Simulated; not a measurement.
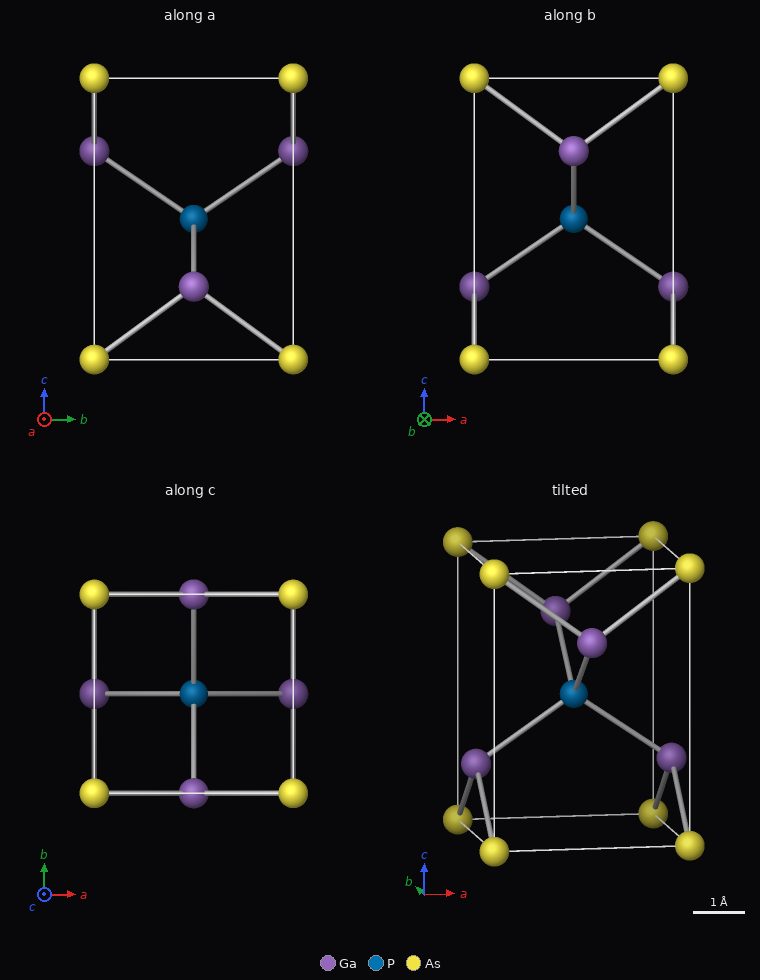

A ball-and-stick rendering, viewed along the a axis, along the b axis, along the c axis and slightly off an axis. The frame is the conventional unit cell; atoms at its boundary are shown with their periodic copies.

Lattice parameters: a = 3.976 Å, b = 3.976 Å, c = 5.625 Å, α = 90.00°, β = 90.00°, γ = 90.00°. Put a along x and b in the xy plane.

Question: Give the structure in the form of a POSCAR file, with free fractional coordinates to two decimals.

Answer:
```
Ga P As
1.0
     3.976    0.000    0.000
     0.000    3.976    0.000
     0.000    0.000    5.625
Ga P As
2 1 1
Direct
  0.50 0.00 0.74
  0.00 0.50 0.26
  0.50 0.50 0.50
  0.00 0.00 0.00
```

The model was built from a structure type filled with these elements by a generator (whether the compound takes this form wasn't checked). Earlier steps of the study may have refined or changed the cell and positions. It was run through an electronic-structure code as a DFT input.

Time and hardware: the PBE single point behind this (8 atoms in its input) took 12 s on one thread of AMD EPYC 7R43 (Zen 3), with a peak memory of 0.48 GiB. The host was shared, and the program was a development build.
